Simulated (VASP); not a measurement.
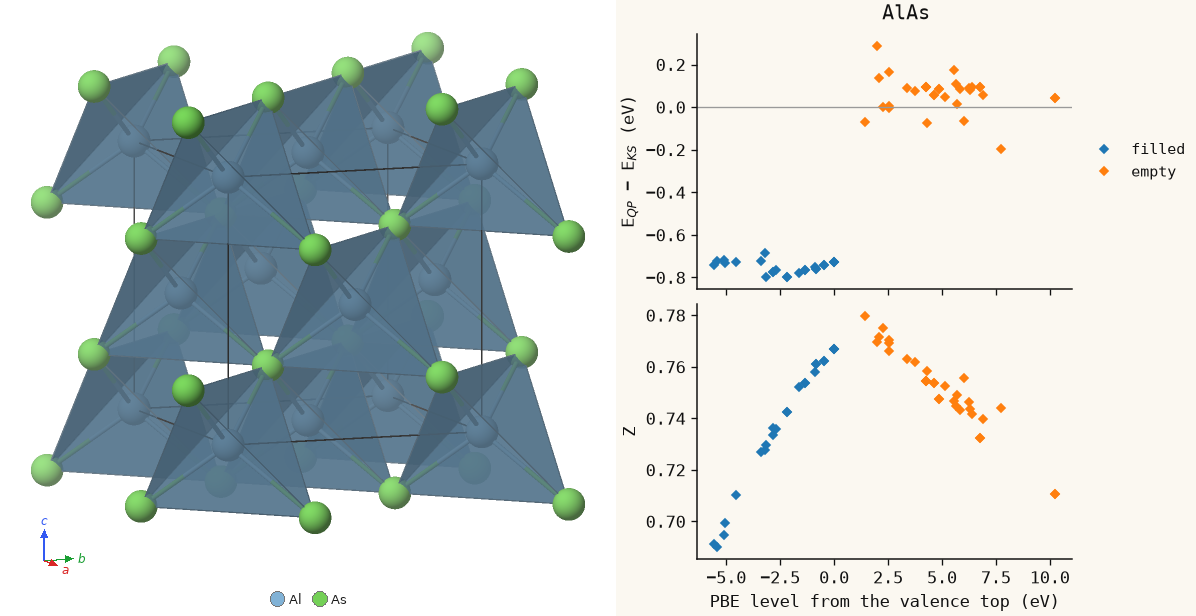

Quasiparticle corrections against the Kohn-Sham levels, at the k points for which they were computed, with the renormalisation factor Z below. The structure is drawn too.

System: AlAs, space group F-43m, 2 atoms in the cell, zincblende type.

Space group F-43m (No. 216). a = 5.678 Å, b = 5.678 Å, c = 5.678 Å, α = 90.00°, β = 90.00°, γ = 90.00°
```csv
atom,site,symmetry,x,y,z
Al,4a,-43m,0.0000,0.0000,0.0000
As,4d,-43m,0.2500,0.2500,0.7500
```

Level of theory: G0W0 (first step of an eigenvalue-self-consistent GW0 run) on PBE, plane waves, PAW, 4×4×4 k mesh, 400 eV cutoff, Gaussian smearing of 0.01 eV; code VASP.

### What are the Kohn-Sham and quasiparticle gaps on the mesh?

The gap on the mesh goes from 1.43 eV in PBE to 2.08 eV, an opening of 0.66 eV before rounding.

### Would a rigid shift of the empty bands (a scissor) do within 3 eV of the edges?

A rigid shift fails: within 3 eV of the edges the corrections spread by 0.1 eV among the filled and 0.4 eV among the empty levels.

These values hold for 339 empty bands and a screening cutoff of 220 eV on this mesh, not for the basis limit.
